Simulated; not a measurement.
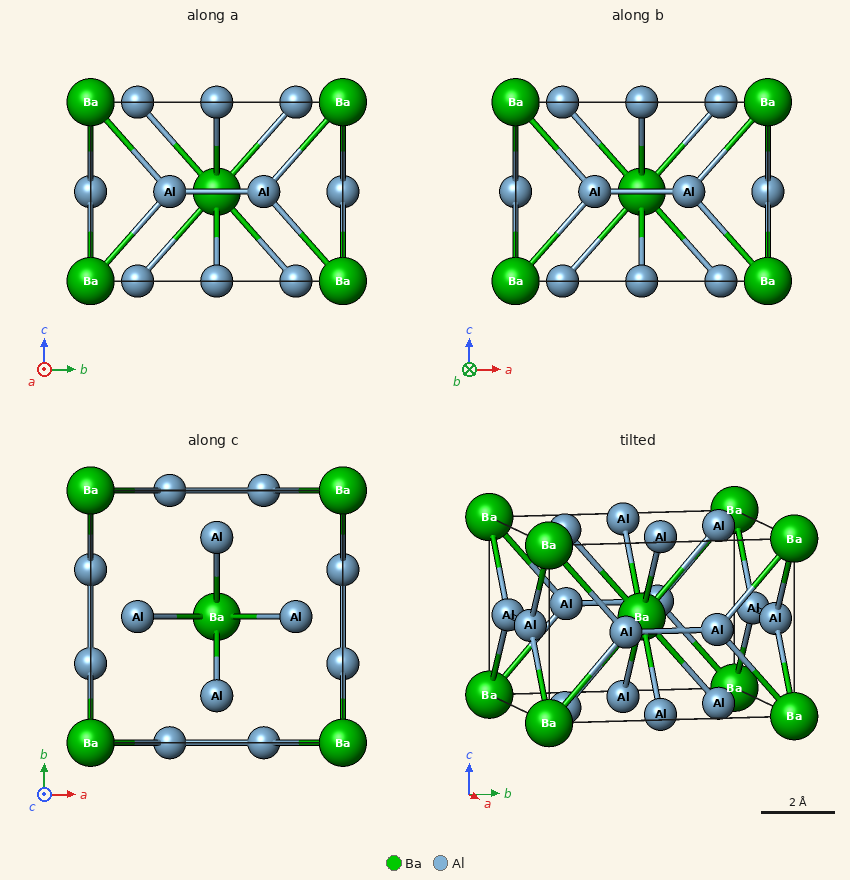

The image is a ball-and-stick drawing of a crystal, viewed along the a axis, along the b axis, along the c axis and slightly off an axis. The parallelepiped is the conventional unit cell.

Lattice parameters: a = 6.9311 Å, b = 6.9311 Å, c = 4.9137 Å, α = 90.000°, β = 90.000°, γ = 90.000°.

Reconstruct the structure as a CIF with its space group and independent sites, with free fractional coordinates to two decimals.

```cif
data_structure
_symmetry_space_group_name_H-M 'I 4/m m m'
_symmetry_Int_Tables_number 139
_cell_length_a 6.9311
_cell_length_b 6.9311
_cell_length_c 4.9137
_cell_angle_alpha 90.000
_cell_angle_beta 90.000
_cell_angle_gamma 90.000
_cell_volume 236.06
loop_
_atom_site_label
_atom_site_type_symbol
_atom_site_symmetry_multiplicity
_atom_site_Wyckoff_symbol
_atom_site_fract_x
_atom_site_fract_y
_atom_site_fract_z
_atom_site_occupancy
Ba1 Ba 2 a 0.00 0.00 0.00 1
Al1 Al 8 j 0.69 0.00 0.50 1
```

Origin of the cell: a structure type filled with these elements by a generator (whether the compound takes this form wasn't checked). The structure drawn was relaxed with DFT PBE, scalar-relativistic, plane waves, PAW.

Timing: the PBE cell relaxation behind this (5 atoms in its input) needed 2 min of wall time on one thread of Intel Xeon Platinum 8259CL (Skylake/Cascade Lake), with a peak memory of 0.54 GiB. Launch command: `dft run input.yaml --threads 1 --pin off --max-ram 2560MiB --backend cpu --events-out ev --progress --plain --runs-dir out`. The host was shared with other jobs. The program was a development build.
